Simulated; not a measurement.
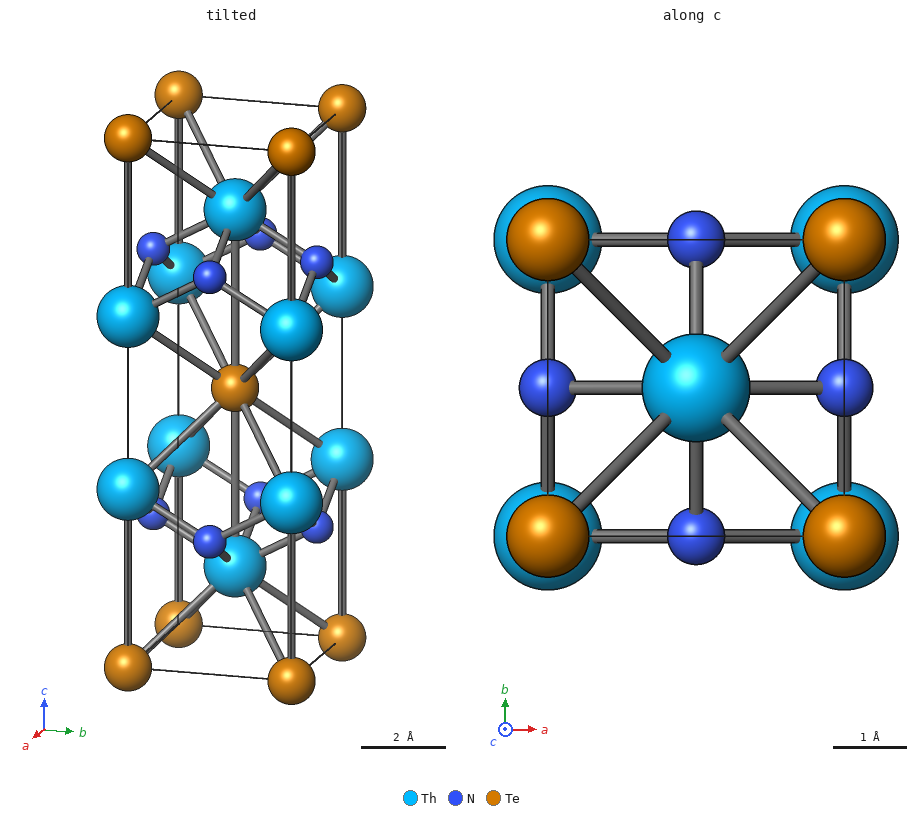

A ball-and-stick rendering, viewed slightly off an axis and along the c axis. One conventional unit cell is framed, with atoms on its boundary repeated.

Th2TeN2, ThCr₂Si₂ type, space group I4/mmm (No. 139), a = 4.106 Å, b = 4.106 Å, c = 13.165 Å, α = 90.00°, β = 90.00°, γ = 90.00°. The initial geometry was a structure type known for this compound. Earlier steps of the study may have refined or changed the cell and positions. A calculation with the program used it as input.

This one geometry was computed with an electronic-structure code (DFT, plane waves, PAW) at five levels of theory: r2SCAN, LDA, HSE06, PBEsol and PBE with spin-orbit coupling.

**Which level gives the highest pressure at this volume, and what does that say about its equilibrium volume?**

Highest: r2SCAN (-0.2 GPa) and PBE with spin-orbit coupling (-0.3 GPa), which points to the largest equilibrium volume. Lowest, with the smallest volume: LDA (-5.9 GPa). Levels within 0.5 GPa of each other can't be told apart.

**How does the band gap change with the level of theory?**

PBE with spin-orbit coupling: a gap of 1.35 eV on the k-mesh; LDA: a gap of 1.56 eV on the k-mesh; PBEsol: a gap of 1.57 eV on the k-mesh; r2SCAN: a gap of 2.03 eV on the k-mesh; HSE06: a gap of 2.37 eV on the k-mesh.

**Collect the results in a table.**

| level | cutoff (eV) | k-mesh of the run's cell | gap (eV) | pressure (GPa) |
| --- | --- | --- | --- | --- |
| r2SCAN | 500 | 8×8×8 | 2.03 | -0.2 |
| LDA | 420 | 8×8×8 | 1.56 | -5.9 |
| HSE06 | 420 | 6×6×6 | 2.37 | -2.0 |
| PBEsol | 420 | 8×8×8 | 1.57 | -3.8 |
| PBE with spin-orbit coupling | 420 | 8×8×8 | 1.35 | -0.3 |

Gaps are taken on the k-mesh, the band path or extra points of each run.

Wall-clock times with 5 atoms in the input: PBEsol single point, 4.5 s; LDA single point, 4.9 s; r2SCAN single point, 12 s; PBE single point with spin-orbit coupling, 38 s; HSE06 single point, 2.4 min. They ran on 4 threads of Arm Neoverse V2. Launch command: `dft run input.yaml --threads 4 --pin off --max-ram 8192MiB --backend cpu --events-out ev --progress --plain --runs-dir out`. Each time covers all that its run computed. The hosts were shared with other jobs. The program was a development build.
